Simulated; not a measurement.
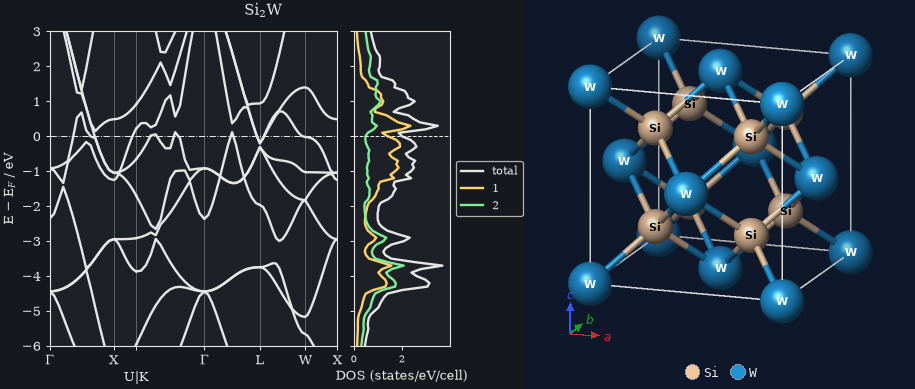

Band structure and density of states, beside the structure. Energies are counted from the Fermi level. The partial curves are projected on Löwdin-orthogonalised atomic shells.

Calculation on Si₂W, space group Fm-3m (No. 225), 3 atoms in the cell.

DFT PBE, scalar-relativistic, plane waves, PAW, no spin polarisation, 14×14×14 k mesh, 420 eV cutoff, Gaussian smearing of 0.1 eV.

> Assign each number in the legend. The candidates: Si, W.

1 is W; 2 is Si.

> Is there a gap at the Fermi level?

A metal: 3 bands cross the Fermi level along this path.

The structure is an invented one, so it need not be a known or stable phase. Spin-orbit coupling is left out, which matters for W.

The PBE single point behind this (3 atoms in its input) took 31 s on one thread of Intel Xeon Platinum 8581C (Emerald Rapids), with a peak memory of 0.41 GiB. The host was shared, so the time is rough. The program was a development build.
